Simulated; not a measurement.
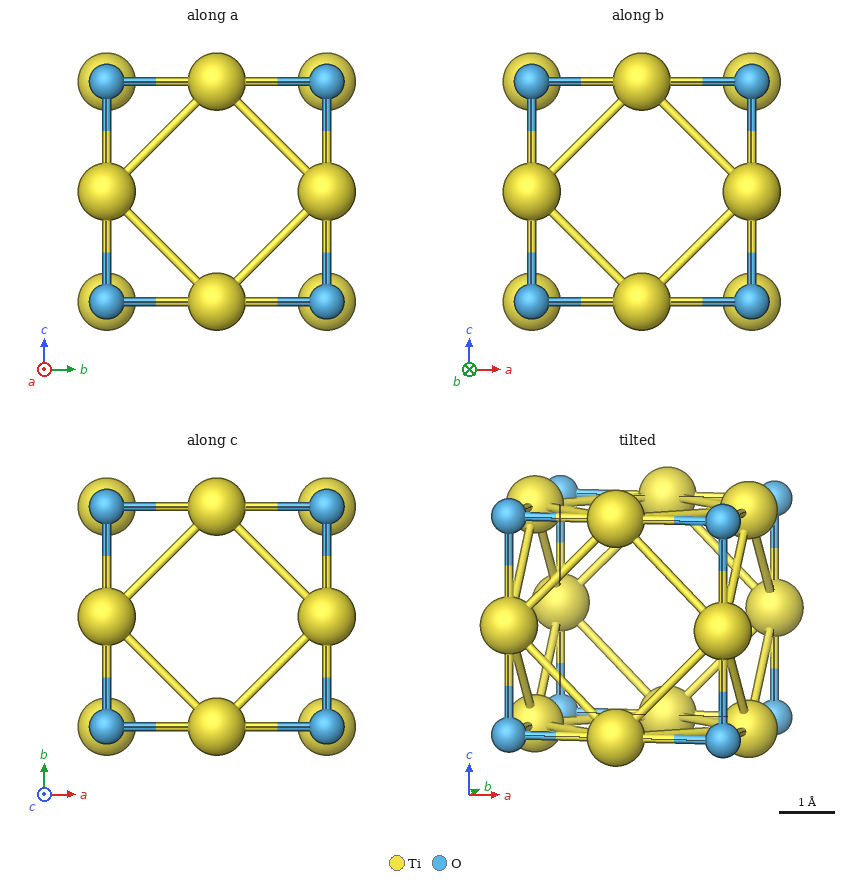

The image is a ball-and-stick drawing of a crystal, viewed along the a axis, along the b axis, along the c axis and slightly off an axis. The frame is the conventional unit cell; atoms at its boundary are shown with their periodic copies.

Lattice parameters: a = 4.0624 Å, b = 4.0624 Å, c = 4.0624 Å, α = 90.000°, β = 90.000°, γ = 90.000°.

Put the structure into a CIF in P1 with every atom of the cell.

Answer.
```cif
data_structure
_symmetry_space_group_name_H-M 'P 1'
_symmetry_Int_Tables_number 1
_cell_length_a 4.0624
_cell_length_b 4.0624
_cell_length_c 4.0624
_cell_angle_alpha 90.000
_cell_angle_beta 90.000
_cell_angle_gamma 90.000
_cell_volume 67.04
loop_
_atom_site_label
_atom_site_type_symbol
_atom_site_fract_x
_atom_site_fract_y
_atom_site_fract_z
_atom_site_occupancy
Ti1 Ti 0.5000 0.0000 0.0000 1
Ti2 Ti 0.0000 0.5000 0.0000 1
Ti3 Ti 0.0000 0.0000 0.5000 1
O1 O 0.0000 0.0000 0.0000 1
```

It goes back to a random cell made by a generator, so it need not be a real form of the compound. Earlier steps of the study, as a rule a relaxation of our own, may have changed the cell and positions, so they can lie some per cent off the listed ones. It was run through an electronic-structure code as a DFT input.

Time and hardware: the PBE single point behind this (4 atoms in its input) took 48 s of wall time on one thread of Arm Neoverse V2, with a peak memory of 0.42 GiB. The command was `dft run input.yaml --threads 1 --pin off --max-ram 2560MiB --backend cpu --events-out ev --progress --plain --runs-dir out`. The host was shared, and the program was a development build.
